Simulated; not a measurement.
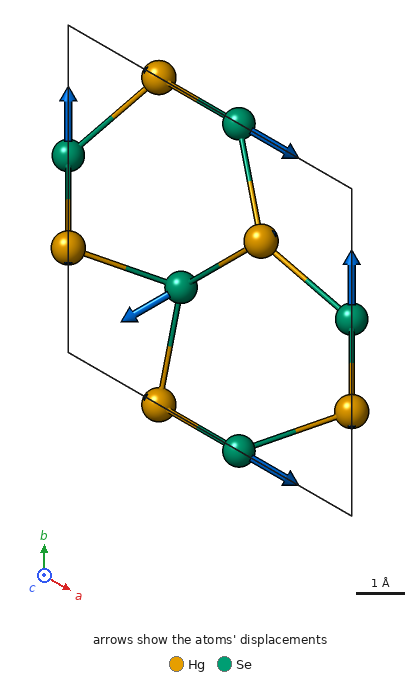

One vibrational mode of crystalline HgSe (a generated structure) at the zone centre. The blue arrows give the relative displacements of the atoms. Style: ball-and-stick. Shown: the cell of the calculation, along the c axis.

Theory: DFT PBE, scalar-relativistic, plane waves, PAW. (plane-wave cutoff 420 eV; k-point mesh 6 × 6 × 10; occupations fermi dirac; smearing width 0.15 eV; no spin polarisation)

The frequencies depend somewhat on the k-mesh and the smearing.

**Give the symmetry, activity and frequency of this mode.**

This is the A₁ mode at 155 cm⁻¹, optical level 8 of 10, counted from below, Raman-active by symmetry. Atoms of one kind move against one another, with no net shift of any sublattice; the kinetic energy is shared as Se 99 %, Hg 1 %.

Run time: the PBE phonon run behind this needed 9.1 min (wall time) on 4 threads of Arm Neoverse V2, with a peak memory of 4.4 GiB. The host was shared with other jobs. The program was a development build.
